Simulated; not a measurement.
## Si(111) with SH on 25 % of the top atoms and H on the rest: bands and core levels

What would XPS and angle-resolved spectra of Si(111) with SH on 25 % of the top atoms and H on the rest look like?

Main program and level: unnamed code; DFT, PBE, plane-wave PAW, default files, scalar-relativistic.

**1. The starting structure**

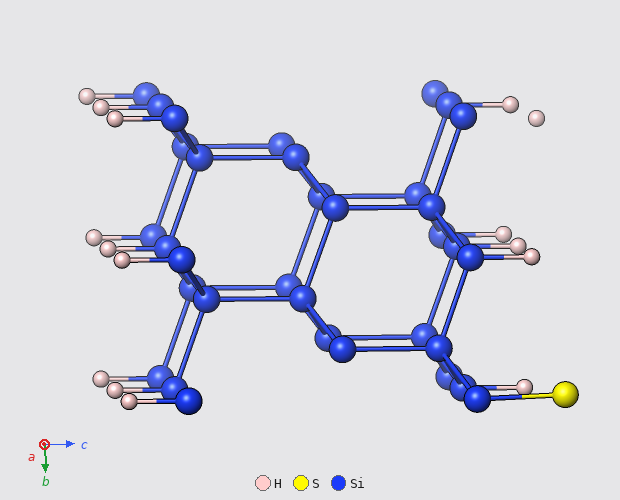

Start, viewed from the side, with the c axis across the page; hydrogen pink, sulfur yellow, silicon blue. Bonds to atoms that aren't drawn are left out. Some periodic images of atoms are drawn too.

The cell holds 33 atoms: 8 H, 1 S and 24 Si. Cell: a = 7.679 Å, b = 7.679 Å, c = 24.924 Å, α = 90.0°, β = 90.0°, γ = 60.0°. It derives from Si. How the cell was made: terminated face; group: SH; share of top atoms: 0.25; rest: H; oxygen in back bonds: 0; lower face: H. Regions: ad, 5 atoms (1 S and 4 H); L1, 4 atoms (4 Si); L2, 4 atoms (4 Si); L3, 4 atoms (4 Si); mid, 4 atoms (4 Si); rest, 12 atoms (8 Si and 4 H). Vacuum lies along c.

**2. Layer-resolved bands, DOS and potential**

The main run: bands along the zone's path, each state's share in the top and middle regions, the DOS and the planar potential. The cell holds 4 small cells, so the bands are unfolded.

Input file input.yaml:

```yaml
crystal:
  lattice:
    - [7.6791796437, 0.0, 0.0]
    - [3.8395898218, 6.6503646517, 0.0]
    - [0.0, 0.0, 24.9237769138]
  atoms:
    - { symbol: H, position: [0.0956122668, 0.0805666008, 0.7195201482] }
    - { symbol: S, position: [-0.0110328617, -0.0138218861, 0.7106181256] }
    - { symbol: H, position: [0.4981359011, -0.0007147418, 0.68385164] }
    - { symbol: H, position: [8.31145e-05, 0.4972048309, 0.6839400735] }
    - { symbol: H, position: [0.5006421452, 0.4993038126, 0.6843541607] }
    - { symbol: Si, position: [-0.0001151228, -0.0011492423, 0.6235454204] }
    - { symbol: Si, position: [0.4990146397, -0.0007001337, 0.6234836913] }
    - { symbol: Si, position: [6.39153e-05, 0.4982907335, 0.6235838894] }
    - { symbol: Si, position: [0.5000064597, 0.4988151454, 0.624111804] }
    - { symbol: Si, position: [0.8323535422, 0.3328174016, 0.5924008609] }
    - { symbol: Si, position: [0.3333842228, 0.3328108902, 0.592629762] }
    - { symbol: Si, position: [0.8327960192, 0.8319427422, 0.5926428092] }
    - { symbol: Si, position: [0.3337360022, 0.8312212659, 0.5923772401] }
    - { symbol: Si, position: [0.8333779679, 0.3335119632, 0.4976034913] }
    - { symbol: Si, position: [0.3334110359, 0.3331237953, 0.4978189595] }
    - { symbol: Si, position: [0.8335942813, 0.833672536, 0.4977217857] }
    - { symbol: Si, position: [0.3332950546, 0.833428532, 0.497570559] }
    - { symbol: Si, position: [0.166660905, 0.1667792191, 0.4655834401] }
    - { symbol: Si, position: [0.6665861283, 0.1669879435, 0.4656196673] }
    - { symbol: Si, position: [0.1669494441, 0.6664142687, 0.4656348585] }
    - { symbol: Si, position: [0.6668125861, 0.6668849806, 0.4655774166] }
    - { symbol: Si, position: [0.166666667, 0.166666667, 0.370880907] }
    - { symbol: Si, position: [0.666666667, 0.166666667, 0.370880907] }
    - { symbol: Si, position: [0.166666667, 0.666666667, 0.370880907] }
    - { symbol: Si, position: [0.666666667, 0.666666667, 0.370880907] }
    - { symbol: Si, position: [0.0, 0.0, 0.339434911] }
    - { symbol: Si, position: [0.5, 0.0, 0.339434911] }
    - { symbol: Si, position: [0.0, 0.5, 0.339434911] }
    - { symbol: Si, position: [0.5, 0.5, 0.339434911] }
    - { symbol: H, position: [0.0, 0.0, 0.280856309] }
    - { symbol: H, position: [0.5, 0.0, 0.280856309] }
    - { symbol: H, position: [0.0, 0.5, 0.280856309] }
    - { symbol: H, position: [0.5, 0.5, 0.280856309] }
kpoints:
  mp_grid: { grid: [3, 3, 1] }
scf:
  occupations: { method: fermi_dirac, width: 0.02 }
  n_extra_bands: 37
hamiltonian:
  xc: pbe
  pseudopotentials: { kind: paw }
output:
  forces: true
  write_potential: true
  volumetric_format: []
  dos:
    projected:
      site_lists:
        adsorbate: [1, 0, 2, 3, 4]
        layer_1: [5, 6, 7, 8]
        layer_2: [9, 10, 11, 12]
        layer_3: [13, 14, 15, 16]
        middle: [17, 18, 19, 20]
        other_layers: [21, 22, 23, 24, 25, 26, 27, 28, 29, 30, 31, 32]
    de: 0.05
    e_range: [-30, 12]
    method: { smearing: { sigma: 0.12, scheme: gaussian } }
  eigenstates:
    kpoints:
      - [0.33333333, -0.33333333, 0.0]
      - [0.25, -0.375, 0.0]
      - [0.16666667, -0.41666667, 0.0]
      - [0.08333333, -0.45833333, 0.0]
      - [0.0, 0.5, 0.0]
      - [-0.08333333, 0.45833333, 0.0]
      # [... 29 more points ...]
      - [0.25, 0.5, 0.0]
      - [0.29166667, -0.41666667, 0.0]
    e_range: [-8.0, 6.0]
    unfold:
      supercell_matrix: [[2, 0, 0], [0, 2, 0], [0, 0, 1]]
      layers:
        axis: 3
        edges: [0.120367, 0.393358, 0.393458, 0.608275, 0.608375, 0.880007]
efield:
  axis: 3
  dipole_correction: true
```

On the command line:

```
> dft run input.yaml --threads 4 --pin off --max-ram 11264MiB --backend cpu --events-out ev --progress --plain --runs-dir out
```

Numbers of over 12 decimals in the logs are rounded to 6 here.

Log:

```text
scf.n_extra_bands = 37 over 55 filled bands (N_el = 110.0): the run solves 92 bands
Engine: dft, aarch64-unknown-linux-gnu
Pseudopotentials: kind: paw
Pseudopotential: H, paw, valence charge 1, recommended cutoff 420 eV (normal), H.paw
Pseudopotential: S, paw, valence charge 6, recommended cutoff 420 eV (normal), S.paw
Pseudopotential: Si, paw, valence charge 4, recommended cutoff 420 eV (normal), Si.paw
Functional definition: PBE
  parameter kappa = 0.804
  parameter beta = 0.066725
  exchange = pbe_x(kappa = kappa, mu = beta*pi^2/3)
  correlation = pbe_c(beta = beta)
Crystal: 33 atoms, lattice volume = 1272.841 Å³
Basis set: ecut = 420 eV, 24809 PW (Γ), exchange–correlation on 108×108×360 points (8 copies of the dense FFT grid, shifted against one another)
Bands: 92, of which v1, the nominal top of the filled ones, is band 55 counted from 1 (54 counted from 0)
Symmetry: 1 space group operations
Space group: P1 (ITA 1), of the structure as read, at distance tolerance 1.1e-4 Å
k-points: 5 of 9 (time reversal used)
Non-local potential: H, projectors of the file, l = 0: 2, l = 1: 1
Non-local potential: S, projectors of the file, l = 0: 2, l = 1: 2, l = 2: 2
Non-local potential: Si, projectors of the file, l = 0: 2, l = 1: 2, l = 2: 2
PAW form: soft (Blöchl's): semilocal exchange-correlation on the pseudo side does not see the compensation charge
PAW one-centre angular grid: H, 110 points (default); XC on 64 Gauss nodes
PAW one-centre angular grid: S, 110 points (default); XC on 64 Gauss nodes
PAW one-centre angular grid: Si, 110 points (default); XC on 64 Gauss nodes
Initial density: superposition of atomic densities (neutral atoms: chi_scale 0, normalization atom), corrected by the library's trained network
Initial wavefunctions: pseudopotential atomic-orbital guess
Functional: x = pbe(κ = 0.804, μ = 0.219515), c = pbe(β = 0.066725)
SCF iter   1: F=—  HF=-16288.281544 eV  |F-HF|=—  |Δ(HF+E_count)|=         —  Δρ=1.98e-3  dr2=5.30e-1  ethr=1.77e-3  p=-0.093 e·Å  D=-1.32e-2 V/Å  ΔV_dip=0.33 eV  dr2_dipole=2.25e-3  V_vac-E_F(+/−)=4.04/3.71 eV  ⟨swp⟩=8.6  Hψ=2764  notcnv=0  defer=21
efield: sawtooth ramp at fractional position 0.9502 (placed from the atoms, in the widest stretch of the axis that holds none; the zero of the levels goes with the place), width 0.1000; the density the first Hamiltonian is built on has a dipole p = -0.093 e·Å; the dipole correction subtracts the counter field D = -1.32e-2 V/Å, which shifts the + side's vacuum level by +0.33 eV against the − side's; the planar-averaged density in the ramp window peaks in size at 2.5e-6 e/Å³
preconditioner: auto → Resta (q_TF=auto, 1.814 Å⁻¹)  ε∞=2.6  [insulator: Δε(μ)=1.125 eV  Ē_g=8.573 eV  σ=0.020 eV  W_gap=1.00  n_scr=134 (ndim 8)  ℏωp=10.9 eV  f_vac=0.505  D(μ)=0.00/eV (n_scr^D=0)  ε∞_Penn≈2.6  vacuum switching on, ρ_ref=5.3e-3 e/Å³]
SCF iter   2: F=—  HF=-16288.208173 eV  |F-HF|=—  |Δ(HF+E_count)|=   7.34e-2  Δρ=1.00e-3  dr2=6.34e-2  ethr=4.82e-4  p=-0.062 e·Å  D=-8.88e-3 V/Å  ΔV_dip=0.22 eV  dr2_dipole=1.40e-3  V_vac-E_F(+/−)=4.41/4.19 eV  ⟨swp⟩=2.8  Hψ=595  notcnv=0  defer=157
SCF iter   3: F=—  HF=-16288.200187 eV  |F-HF|=—  |Δ(HF+E_count)|=   7.99e-3  Δρ=3.91e-4  dr2=2.88e-3  ethr=5.76e-5  p=-0.080 e·Å  D=-1.14e-2 V/Å  ΔV_dip=0.28 eV  dr2_dipole=1.77e-4  V_vac-E_F(+/−)=4.36/4.07 eV  ⟨swp⟩=2.8  Hψ=490  notcnv=0  defer=157
SCF iter   4: F=—  HF=-16288.201876 eV  |F-HF|=—  |Δ(HF+E_count)|=   1.69e-3  Δρ=1.62e-4  dr2=2.81e-3  ethr=2.61e-6  p=-0.060 e·Å  D=-8.57e-3 V/Å  ΔV_dip=0.21 eV  dr2_dipole=1.24e-3  V_vac-E_F(+/−)=4.34/4.13 eV  ⟨swp⟩=2.0  Hψ=523  notcnv=0  defer=157
SCF iter   5: F=—  HF=-16288.201753 eV  |F-HF|=—  |Δ(HF+E_count)|=   1.22e-4  Δρ=5.25e-5  dr2=8.43e-5  ethr=2.56e-6  p=-0.074 e·Å  D=-1.06e-2 V/Å  ΔV_dip=0.26 eV  dr2_dipole=2.22e-5  V_vac-E_F(+/−)=4.38/4.12 eV  ⟨swp⟩=2.0  Hψ=394  notcnv=0  defer=157
SCF iter   6: F=—  HF=-16288.201787 eV  |F-HF|=—  |Δ(HF+E_count)|=   3.39e-5  Δρ=2.24e-5  dr2=7.18e-6  ethr=7.66e-8  p=-0.072 e·Å  D=-1.03e-2 V/Å  ΔV_dip=0.26 eV  dr2_dipole=3.20e-9  V_vac-E_F(+/−)=4.38/4.12 eV  ⟨swp⟩=2.0  Hψ=719  notcnv=0  defer=157
SCF iter   7: F=—  HF=-16288.201795 eV  |F-HF|=—  |Δ(HF+E_count)|=   7.57e-6  Δρ=6.68e-6  dr2=1.77e-6  ethr=6.53e-9  p=-0.072 e·Å  D=-1.03e-2 V/Å  ΔV_dip=0.26 eV  dr2_dipole=7.34e-8  V_vac-E_F(+/−)=4.38/4.12 eV  ⟨swp⟩=2.0  Hψ=578  notcnv=0  defer=157
SCF iter   8: F=—  HF=-16288.201795 eV  |F-HF|=—  |Δ(HF+E_count)|=   1.31e-8  Δρ=2.15e-6  dr2=1.05e-7  ethr=1.61e-9  p=-0.072 e·Å  D=-1.02e-2 V/Å  ΔV_dip=0.25 eV  dr2_dipole=1.68e-9  V_vac-E_F(+/−)=4.38/4.12 eV  ⟨swp⟩=2.0  Hψ=578  notcnv=0  defer=157
SCF iter   9: F=-16288.201795 eV  HF=-16288.201795 eV  |F-HF|=3.60e-9  |Δ(HF+E_count)|=   2.77e-8  Δρ=6.88e-7  dr2=7.94e-9  ethr=9.09e-11  p=-0.072 e·Å  D=-1.02e-2 V/Å  ΔV_dip=0.25 eV  dr2_dipole=5.57e-10  V_vac-E_F(+/−)=4.38/4.12 eV  ⟨swp⟩=21.8  Hψ=4664  notcnv=0
SCF 1 converged in 9 iterations: F = -16288.201795 eV  dr2 = 7.94e-9
  greatest PAW one-centre occupation: 0.862 electrons in one spin orbital (limit 2), on the S atom at site 1 (counted from 0), in its partial waves of l = 0
NSCF: frozen V_eff on 37 k-points
efield: sawtooth ramp at fractional position 0.9502 (kept from the solve that this one continues, or follows in the run), width 0.1000; the density the first Hamiltonian is built on has a dipole p = -0.072 e·Å; the dipole correction subtracts the counter field D = -1.02e-2 V/Å, which shifts the + side's vacuum level by +0.25 eV against the − side's; the planar-averaged density in the ramp window peaks in size at 1.3e-6 e/Å³
WARN: The output density's exchange-correlation potential varies sharply where the density is thin. Do not read a vacuum level from v_tot or v_xc, or from such a field of the output density. On a cell that repeats whose density bears no net charge and no dipole along the vacuum's axis use v_es (v_loc + v_h of the components); under efield.dipole_correction with no amplitude use v_es + v_field, which holds any externa [...]
SCF converged after 9 iterations
Free energy (F): -16288.201795 eV
Harris-Foulkes:  -16288.201795 eV  (|F-HF|=3.60e-9)
Internal energy: -16288.201795 eV  (E = F + TS)
E sigma→0 (E₀):  -16288.201795 eV
Fermi energy:    0.151250 eV
Dipole field:    D = -0.010213 V/Å  (p = -0.071839 e·Å, saw-weighted, corrected)
Work function:   Φ+ = 4.3782 eV   Φ− = 4.1236 eV
Levels:          The Fermi level and band energies are counted from a zero that moves with the ramp; work functions are not
--- Per-component energies (eV) ---
  E_band       = -596.519256
  E_kinetic    = 1182.526682
  E_local      = -29661.938474  (includes V_loc(G=0)·N_el)
  E_nonlocal   = 665.141018
  E_hartree    = 14293.221195
  E_xc         = -1490.548760
  E_vxc        = -1297.617338  (∫ρ·V_xc dr)
  E_paw        = -12912.739478  (= ΣΔE_a)
  E_vpaw       = -70.904058  (= ΣTr[D̂ρ^β])
  E_aug_tail   = -0.009776  (compensation charges beyond the density's cutoff)
  E_efield     = 0.000367  (sawtooth field / dipole correction)
  E_vefield    = -0.158415  (∫n·V_field dr)
  E_ewald      = 11636.145432
  E_smearing   = -0.000000  (= −TS)
  E_closure    = -0.000000  (closes the sum)
  Σ components = -16288.201795   (vs F -16288.201795, Δ=0.00e0)
--- Forces (eV/Å), atoms counted from 1 ---
  atom   1  H     -0.00144187     0.00180360    -0.00123378
  atom   2  S      0.00090449     0.00198640    -0.00681078
  atom   3  H      0.00158078    -0.00125615     0.00107796
  atom   4  H     -0.00032677     0.00496455    -0.00137534
  atom   5  H     -0.00052767     0.00182524    -0.00532560
  atom   6  Si     0.00309859    -0.00344078     0.00063685
  atom   7  Si    -0.00425084     0.00372429     0.00006260
  atom   8  Si     0.00146009    -0.00407664    -0.00149012
  atom   9  Si    -0.00278438     0.00243537    -0.00763172
  atom  10  Si     0.00206420    -0.00197887     0.00652297
  atom  11  Si    -0.00240958    -0.00595354    -0.00145169
  atom  12  Si     0.00074930     0.00567399     0.00904794
  atom  13  Si     0.00057433     0.00827360     0.00541165
  atom  14  Si    -0.00189649    -0.00471572    -0.00201065
  atom  15  Si     0.00273908     0.00777900     0.00215204
  atom  16  Si    -0.00562577    -0.00985651     0.00134681
  atom  17  Si     0.00377893    -0.00851958     0.00029633
  atom  18  Si    -0.00005880    -0.00208307     0.00635377
  atom  19  Si    -0.00046091    -0.00091428    -0.00054634
  atom  20  Si    -0.00017930    -0.00035696    -0.00508505
  atom  21  Si    -0.00011716     0.00623032     0.00288688
  atom  22  Si     0.00245215     0.00106950    -0.07747203
  atom  23  Si    -0.00349761    -0.00472171    -0.07154777
  atom  24  Si    -0.00641359    -0.00286006    -0.06813242
  atom  25  Si     0.01020438     0.00461923    -0.08054837
  atom  26  Si     0.00050144     0.00035095     0.85394606
  atom  27  Si     0.00024939    -0.00231721     0.84698862
  atom  28  Si    -0.00112154     0.00199238     0.84586476
  atom  29  Si    -0.00031828     0.00044317     0.85503791
  atom  30  H     -0.00006017    -0.00022011    -0.77635084
  atom  31  H     -0.00034281     0.00110173    -0.77716601
  atom  32  H      0.00043886    -0.00127104    -0.77734275
  atom  33  H      0.00100921     0.00025382    -0.77613385
  max |Σ_I F_I| component: 2.83e-5 eV/Å
--- Band table (eV; the first three rows and the last of 5) ---
  k-point 0: bands = [... 51 lower, -0.8607, -0.8263, -0.4151, -0.3974, 0.7104, 0.7174, 0.7180, 1.1876, ... 33 higher]
  k-point 1: bands = [... 51 lower, -1.5961, -1.4315, -1.3374, -0.8082, 0.8568, 1.4519, 1.5460, 1.6228, ... 33 higher]
  k-point 2: bands = [... 51 lower, -1.6061, -1.4288, -1.3319, -0.8069, 0.8583, 1.4542, 1.5427, 1.6224, ... 33 higher]
  k-point 4: bands = [... 51 lower, -1.7863, -1.6215, -1.5731, -1.4768, 1.8644, 2.1079, 2.1465, 2.1714, ... 33 higher]
```

Run time: 5.3 min. Hardware: 4 threads of Arm Neoverse V1, shared host; peak memory 4.7 GiB.

In the SCF lines HF is the Harris–Foulkes energy and dr2 the Hartree energy of the density residual, in eV; the loop may stop once dr2 is under the threshold and the program's other checks hold. Hψ counts applications of the Hamiltonian.

This step gave:

```
free energy                                                         : -16288.2018 eV
Fermi energy                                                        : 0.1512 eV
symmetry operations                                                 : 1
gap on the k-mesh                                                   : 1.108 eV
zero of energy                                                      : valence-band maximum
share of occupied states in no projected shell                      : 0.0118 of the occupied states in the window
ionisation potential, upper face                                    : 4.927 eV
upper vacuum level less the lowest empty level (Kohn–Sham affinity) : 3.819 eV
ionisation potential, lower face                                    : 4.672 eV
```

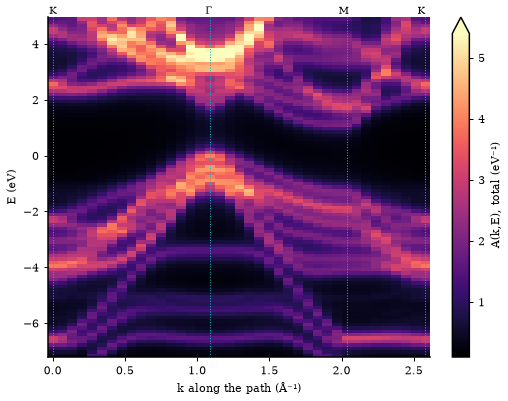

A(k,E), total over k along the path and E. Zero: valence-band maximum.

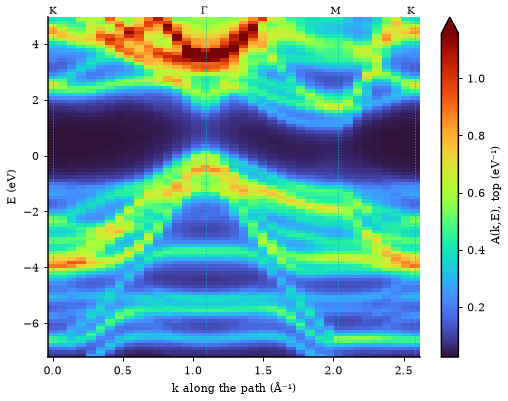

A(k,E), top over k along the path and E. Zero: valence-band maximum.

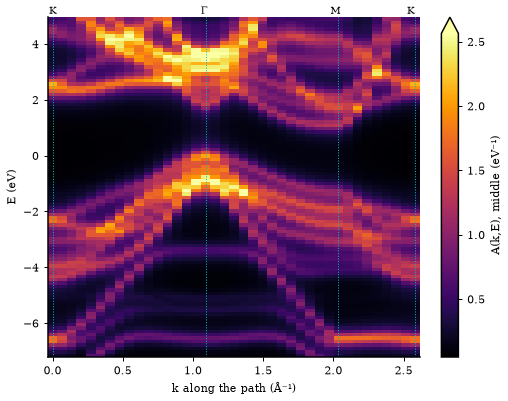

A(k,E), middle over k along the path and E. Zero: valence-band maximum.

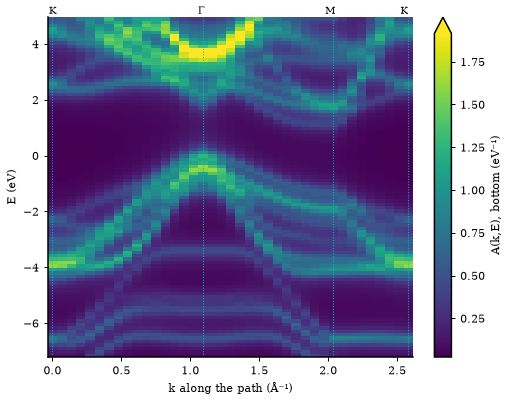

A(k,E), bottom over k along the path and E. Zero: valence-band maximum.

Peaks of A(k,E) at the labelled points: for each region the eleven nearest the zero at most, each over 6 % of that point's highest, less those above the energy where the solved bands run out; weight and spread sum the levels within three half widths or 0.3 eV, so near peaks share levels. Peaks of the spectral function, the first 40 of 113 rows:

```csv
point,weight on,E (eV),A (1/eV),weight near the peak,rms spread of levels (eV)
K,total,-6.59,3.195,2.024,0.037
K,total,-5.77,0.52,0.135,0.022
K,total,-5.03,0.678,0.196,0.042
K,total,-3.93,3.944,3.971,0.278
K,total,-3.05,2.133,2.246,0.382
K,total,-2.31,3.046,2.084,0.118
K,total,-1.41,0.533,0.264,0.193
K,total,2.53,3.778,2.949,0.14
K,total,4.47,3.013,2.832,0.239
K,top,-6.61,0.498,0.313,0.052
K,top,-5.75,0.245,0.113,0.023
K,top,-5.05,0.305,0.145,0.046
K,top,-3.93,0.885,0.853,0.256
K,top,-3.05,0.514,0.639,0.402
K,top,-2.33,0.553,0.418,0.168
K,top,-1.37,0.27,0.202,0.192
K,top,2.55,0.693,0.528,0.138
K,top,4.45,0.834,0.819,0.256
K,middle,-6.59,1.902,1.215,0.037
K,middle,-4.35,1.349,1.345,0.216
K,middle,-3.95,1.41,1.6,0.285
K,middle,-3.03,1.004,0.697,0.306
K,middle,-2.29,1.868,1.277,0.102
K,middle,2.53,2.155,1.744,0.144
K,middle,4.47,1.111,1.014,0.23
K,bottom,-6.57,0.802,0.494,0.009
K,bottom,-3.91,1.665,1.514,0.237
K,bottom,-3.05,0.618,0.758,0.338
K,bottom,-2.29,0.626,0.388,0.092
K,bottom,2.55,0.93,0.676,0.122
K,bottom,4.49,1.073,1.015,0.24
Γ,total,-5.53,1.267,1.109,0.212
Γ,total,-5.13,1.014,1.109,0.212
Γ,total,-3.39,1.517,1.067,0.124
Γ,total,-0.85,4.371,5.001,0.297
Γ,total,-0.45,4.447,5.919,0.346
Γ,total,-0.03,4.024,3.95,0.219
Γ,total,1.87,2.475,2.049,0.178
Γ,total,2.17,2.763,3.028,0.295
Γ,total,2.55,2.799,3.958,0.389
```

The DOS has structure finer than the step of the table below, so its rows give means over 1 eV, whole bins alone (the curve runs from -15.5 to 4.62 eV). Peaks (eV: height): total -6.6: 28.7, -2.3: 23.8, 3.5: 27.5, 4.3: 42.7; Si 3p -2.9: 17.3, -2.3: 21.2, -1.7: 20.9, 4.2: 21.2; Si 3s -10.6: 8.41, -9.5: 8.70, -9.0: 12.1, -6.6: 11.7; H 1s -6.5: 2.27, -5.6: 2.23, -4.0: 3.06, 3.4: 1.97; S 3p -5.1: 1.21, -3.5: 1.53, -1.9: 1.36, -1.4: 2.23.

Table of DOS by E, zero at the valence-band maximum; means over each step; values in states/eV/cell:

```csv
E (eV),total,Si 3p,Si 3s,H 1s,S 3p,S 3s
-14,1.67,0.132,0.129,0.247,0.0337,1.11
-13,0.333,0.0265,0.0258,0.0495,0.00674,0.222
-12,0.151,0.00825,0.137,0.00346,1.6e-4,6.8e-4
-11,3.85,0.724,2.96,0.116,0.00620,0.0154
-10,7.27,1.83,5.07,0.273,0.0190,0.0231
-9,8.55,2.35,5.71,0.374,0.0369,0.0198
-8,5.01,1.46,2.97,0.464,0.0585,0.0112
-7,9.07,3.91,4.12,0.766,0.162,0.00586
-6,8.92,4.02,3.21,1.03,0.493,0.0356
-5,4.48,1.88,1.04,0.746,0.582,0.144
-4,14.0,10.0,1.12,2.13,0.500,0.0496
-3,16.4,13.4,0.805,1.10,0.804,0.0495
-2,18.6,16.4,0.689,0.453,0.813,0.0108
-1,9.82,8.18,0.142,0.365,0.967,0.00207
0,1.83,1.76,6.4e-4,0.00119,0.0208,3.0e-4
1,2.05,1.16,0.559,0.0380,0.0121,0.00262
2,11.4,6.12,3.03,0.383,0.143,0.0283
3,19.3,10.9,3.35,1.01,0.232,0.0580
4,27.3,14.5,3.02,1.42,0.362,0.0543
```

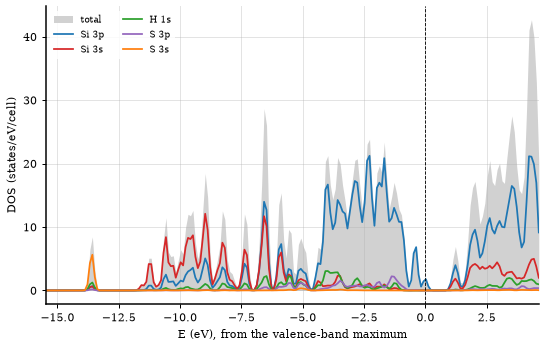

DOS against E.

(Continued in part 2 of 2.)

[Logs are printed without paths, hosts, clocks, repeated set-up lines and the standing remarks that a program may print on its own settings, such as how far it seeks lower states.]

[Hosts, paths, dates, database ids (printed as entryN), source tags and the programs' standing remarks are cut or masked in the printed files.]

[Maps of the electrostatic potential energy from the program leave out the sawtooth potential of an applied field or a dipole correction, so their vacuum need not be flat; work functions include it.]
